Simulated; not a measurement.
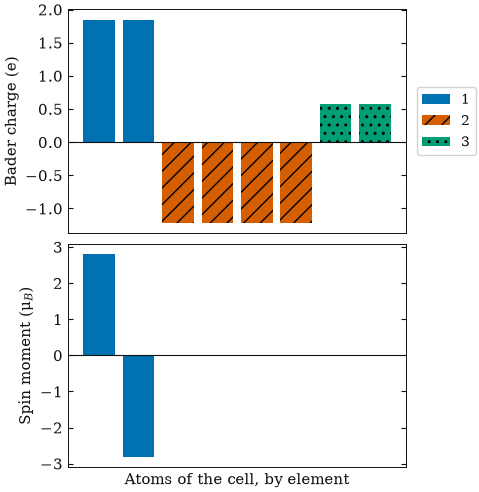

Bader charges of the atoms (positive: electrons lost), with their spin moments below.

The material is CrCuO₂, space group R-3m, 8 atoms in the cell, a structure borrowed from another compound.

Level of theory: DFT with r2SCAN, PAW plane waves, spin-polarised, 8×4×3 k mesh, 500 eV cutoff.

**Which number is which element?**

1 is Cr; 2 is O; 3 is Cu. The Bader charges are Cr +1.85 e, Cu +0.58 e and O −1.21 e.

The structure was built from a prototype or by substitution, so it need not be a known phase. The atoms aren't at rest in this cell (largest force 1.0 eV/Å), so the relaxed material can differ. The cell is at −9 GPa in this functional.

The run behind this (8 atoms in its input) took 4.7 min of wall time on one thread (processor not recorded). The program was a development build.
